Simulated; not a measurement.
# C: a changed input and its effect

System: C (2 atoms in the cell).
Method of run 1: DFT, LDA (PW92), plane waves (420 eV) with PAW, scalar-relativistic, no spin polarisation.

Text and figures count atoms from 1; the logs count them from 0 in places.

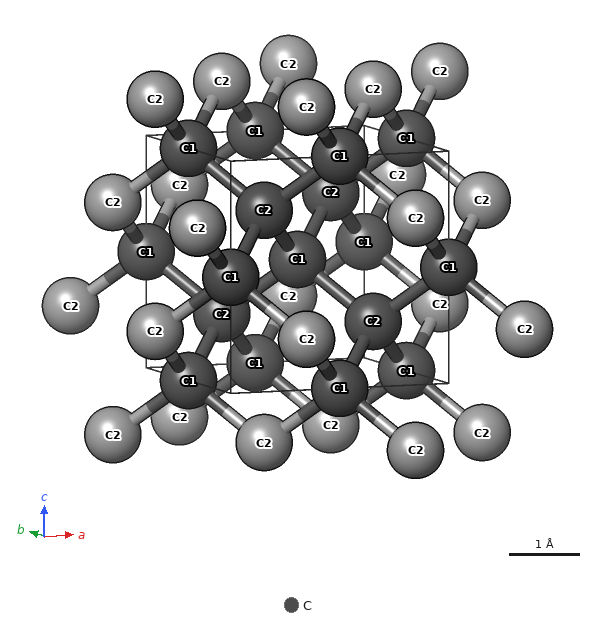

**Figure 1.** The structure as given in the input (ball-and-stick view of the cell 4 times as large as that of the calculation, set on its symmetry axes, seen slightly off an axis; neighbours outside the cell are drawn fainter; atoms are numbered from 1 in the order of the input). Near neighbours in the crystal (not all of them lie inside the picture): C has 4 C at 1.47 Å.

### Input file, run 1
```yaml
crystal:
  lattice:
    - [0.0, 1.6922216429, 1.6922216429]
    - [1.6922216429, 0.0, 1.6922216429]
    - [1.6922216429, 1.6922216429, 0.0]
  atoms:
    - { symbol: C, position: [0.5, 0.5, 0.5] }
    - { symbol: C, position: [0.75, 0.75, 0.75] }
hamiltonian:
  xc: lda
  pseudopotentials:
    kind: paw
    paw:
      C: "pseudopotentials/C.paw"
basis:
  ecutwfc: 420
  fft_grid_basis: typed
kpoints:
  mp_grid: { grid: [13, 13, 13], shift: [0, 0, 0] }
magnetization:
  spin_polarized: false
scf:
  occupations: { method: fermi_dirac, width: 0.05 }
  lower_state_search: "off"
output:
  stress: true
```

Hardware: 2 threads of an Arm (aarch64) CPU, shared host.

### Output, shortened to warnings, some set-up lines, iterations and results (run 1)
```
Warning: [file] the record states the generating functional pbe (its physics header spells it `PBE`), which answers neither for hamiltonian.xc's functional nor for the lda family's — results may be inconsistent (PPs are generated against a specific XC)
Basis set: ecut = 420 eV, 169 PW (Γ)
Symmetry: 48 space group operations
k-points: 84 of 2197
Initial density: superposition of atomic densities (neutral atoms: chi_scale 0, normalization atom), corrected by the library's trained network
[...]
SCF iter   1: F=—  HF=-485.706458 eV  |F-HF|=—  |Δ(HF+E_count)|=         —  Δρ=1.07e-2  dr2=6.23e-3  ethr=1.77e-3  ⟨swp⟩=4.7  Hψ=4349  notcnv=0
SCF iter   2: F=—  HF=-485.704466 eV  |F-HF|=—  |Δ(HF+E_count)|=   1.99e-3  Δρ=4.40e-3  dr2=8.66e-4  ethr=7.79e-5  ⟨swp⟩=1.0  Hψ=1344  notcnv=0
SCF iter   3: F=—  HF=-485.704189 eV  |F-HF|=—  |Δ(HF+E_count)|=   2.77e-4  Δρ=5.07e-4  dr2=6.81e-6  ethr=1.08e-5  ⟨swp⟩=2.0  Hψ=970  notcnv=0
SCF iter   4: F=—  HF=-485.704188 eV  |F-HF|=—  |Δ(HF+E_count)|=   1.27e-6  Δρ=2.89e-5  dr2=4.37e-8  ethr=8.51e-8  ⟨swp⟩=1.3  Hψ=706  notcnv=0
SCF iter   5: F=-485.704188 eV  HF=-485.704188 eV  |F-HF|=2.30e-11  |Δ(HF+E_count)|=  2.38e-10  Δρ=4.66e-6  dr2=4.26e-10  ethr=5.46e-10  ⟨swp⟩=2.1  Hψ=994  notcnv=0
SCF iter   6: F=-485.704188 eV  HF=-485.704188 eV  |F-HF|=2.34e-11  |Δ(HF+E_count)|=  1.46e-11  Δρ=1.94e-6  dr2=8.25e-11  ethr=5.32e-12  ⟨swp⟩=1.0  Hψ=1774  notcnv=0
SCF 1 converged in 6 iterations: F = -485.704188 eV  dr2 = 8.25e-11
SCF converged after 6 iterations
Free energy (F): -485.704188 eV
Harris-Foulkes:  -485.704188 eV  (|F-HF|=2.34e-11)
Internal energy: -485.704188 eV  (E = F + TS)
E sigma→0 (E₀):  -485.704188 eV
Fermi energy:    18.301548 eV
--- Per-component energies (eV) ---
  E_band       = 49.103137
  E_kinetic    = 196.036917
  E_local      = -113.163199  (includes V_loc(G=0)·N_el)
  E_nonlocal   = 57.819597
  E_hartree    = 24.509142
  E_xc         = -99.649647
  E_vxc        = -124.195161  (∫ρ·V_xc dr)
  E_paw        = -184.679033  (= ΣΔE_a)
  E_vpaw       = -16.413312  (= ΣTr[D̂ρ^β])
  E_aug_tail   = 0.000022  (compensation charges beyond the density's cutoff)
  E_ewald      = -366.703652
  E_core_change = 0.125665  (= ΣΔE_core)
  E_smearing   = -0.000000  (= −TS)
  E_closure    = 0.000000  (closes the sum)
  Σ components = -485.704188   (vs F -485.704188, Δ=0.00e0)
--- Stress (GPa, compression-positive) ---
       75.203313      -0.000000       0.000000
       -0.000000      75.203313      -0.000000
        0.000000       0.000000      75.203313
  P = ⅓ Tr σ = 75.2033 GPa (752.033 kbar)
```

For run 2 the input was changed thus:
```diff
-    - [0.0, 1.6922216429, 1.6922216429]
-    - [1.6922216429, 0.0, 1.6922216429]
-    - [1.6922216429, 1.6922216429, 0.0]
+    - [0.0, 1.7174824066, 1.7174824066]
+    - [1.7174824066, 0.0, 1.7174824066]
+    - [1.7174824066, 1.7174824066, 0.0]
```

What does this change do to the results?

With the same functional and potentials, run 2 lies 82.1 meV per atom lower. The pressure goes from 75.20 to 45.29 GPa. The volume per atom goes from 4.85 to 5.07 Å³. The cell is scaled evenly with the atoms at fixed fractional positions, so −ΔP/Δ ln V estimates the bulk modulus midway between the two volumes: about 670 GPa. The number of SCF iterations is the same. The plane waves at Γ go from 169 to 181.

### Output, shortened to warnings, some set-up lines, iterations and results (run 2)
```
Warning: [file] the record states the generating functional pbe (its physics header spells it `PBE`), which answers neither for hamiltonian.xc's functional nor for the lda family's — results may be inconsistent (PPs are generated against a specific XC)
Basis set: ecut = 420 eV, 181 PW (Γ)
Symmetry: 48 space group operations
k-points: 84 of 2197
Initial density: superposition of atomic densities (neutral atoms: chi_scale 0, normalization atom), corrected by the library's trained network
[...]
SCF iter   1: F=—  HF=-485.869909 eV  |F-HF|=—  |Δ(HF+E_count)|=         —  Δρ=9.25e-3  dr2=4.31e-3  ethr=1.77e-3  ⟨swp⟩=4.6  Hψ=4338  notcnv=0
SCF iter   2: F=—  HF=-485.868692 eV  |F-HF|=—  |Δ(HF+E_count)|=   1.22e-3  Δρ=4.06e-3  dr2=6.91e-4  ethr=5.39e-5  ⟨swp⟩=1.0  Hψ=1344  notcnv=0
SCF iter   3: F=—  HF=-485.868486 eV  |F-HF|=—  |Δ(HF+E_count)|=   2.05e-4  Δρ=3.84e-4  dr2=4.40e-6  ethr=8.64e-6  ⟨swp⟩=1.4  Hψ=756  notcnv=0
SCF iter   4: F=—  HF=-485.868486 eV  |F-HF|=—  |Δ(HF+E_count)|=   8.64e-7  Δρ=2.16e-5  dr2=1.11e-8  ethr=5.50e-8  ⟨swp⟩=2.3  Hψ=910  notcnv=0
SCF iter   5: F=-485.868486 eV  HF=-485.868486 eV  |F-HF|=1.01e-10  |Δ(HF+E_count)|=   7.12e-9  Δρ=3.89e-6  dr2=3.18e-10  ethr=1.39e-10  ⟨swp⟩=2.0  Hψ=878  notcnv=0
SCF iter   6: F=-485.868486 eV  HF=-485.868486 eV  |F-HF|=3.98e-13  |Δ(HF+E_count)|=  1.02e-10  Δρ=2.24e-7  dr2=1.18e-12  ethr=3.98e-12  ⟨swp⟩=1.1  Hψ=1719  notcnv=0
SCF 1 converged in 6 iterations: F = -485.868486 eV  dr2 = 1.18e-12
SCF converged after 6 iterations
Free energy (F): -485.868486 eV
Harris-Foulkes:  -485.868486 eV  (|F-HF|=3.98e-13)
Internal energy: -485.868486 eV  (E = F + TS)
E sigma→0 (E₀):  -485.868486 eV
Fermi energy:    17.357078 eV
--- Per-component energies (eV) ---
  E_band       = 44.419746
  E_kinetic    = 192.611056
  E_local      = -116.303602  (includes V_loc(G=0)·N_el)
  E_nonlocal   = 57.051012
  E_hartree    = 25.070296
  E_xc         = -98.786865
  E_vxc        = -123.076992  (∫ρ·V_xc dr)
  E_paw        = -184.325896  (= ΣΔE_a)
  E_vpaw       = -16.002332  (= ΣTr[D̂ρ^β])
  E_aug_tail   = 0.000017  (compensation charges beyond the density's cutoff)
  E_ewald      = -361.310168
  E_core_change = 0.125665  (= ΣΔE_core)
  E_smearing   = -0.000000  (= −TS)
  E_closure    = 0.000000  (closes the sum)
  Σ components = -485.868486   (vs F -485.868486, Δ=0.00e0)
--- Stress (GPa, compression-positive) ---
       45.288424       0.000000       0.000000
        0.000000      45.288424      -0.000000
        0.000000       0.000000      45.288424
  P = ⅓ Tr σ = 45.2884 GPa (452.884 kbar)
```

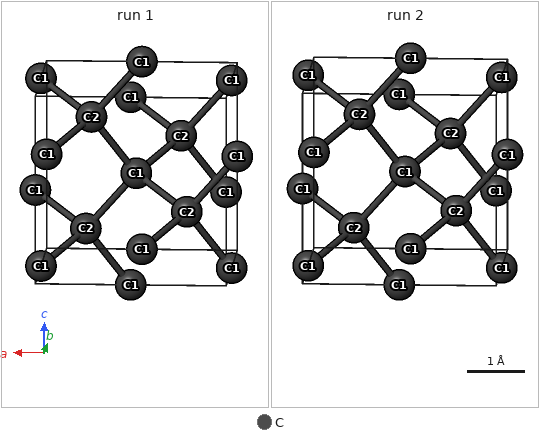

**Figure 2.** The two input geometries at one scale (ball-and-stick view of the cell 4 times as large as that of the calculation, set on its symmetry axes, seen at an oblique angle). The atoms keep their places relative to the cell (all moves are under 0.005 Å). The volume changes by +4.5 %, with a = b = c 3.384 → 3.435 Å (+1.5 %). Among the contacts that change: C1–C2 1.466 → 1.487 Å.

### The two runs side by side

```csv
quantity,run 1,run 2
outcome,converged,converged
free energy per atom (eV),−242.8521,−242.9342
pressure (GPa),75.20,45.29
volume per atom (Å³),4.85,5.07
SCF iterations,6,6
irreducible k-points,84,84
plane waves at Γ,169,181
```

For both runs: Warnings: the PAW datasets were made with another functional. For run 1: The cell is under a pressure of 75 GPa at this level, so it is not at its volume of zero pressure. For run 2: The cell is under a pressure of 45 GPa at this level, so it is not at its volume of zero pressure.

Timing: of two timed runs behind this (inputs of 2 atoms), the shorter needed 0.38 s of wall time and the longer 0.41 s, on 2 threads (processor not recorded). The program was a development build.
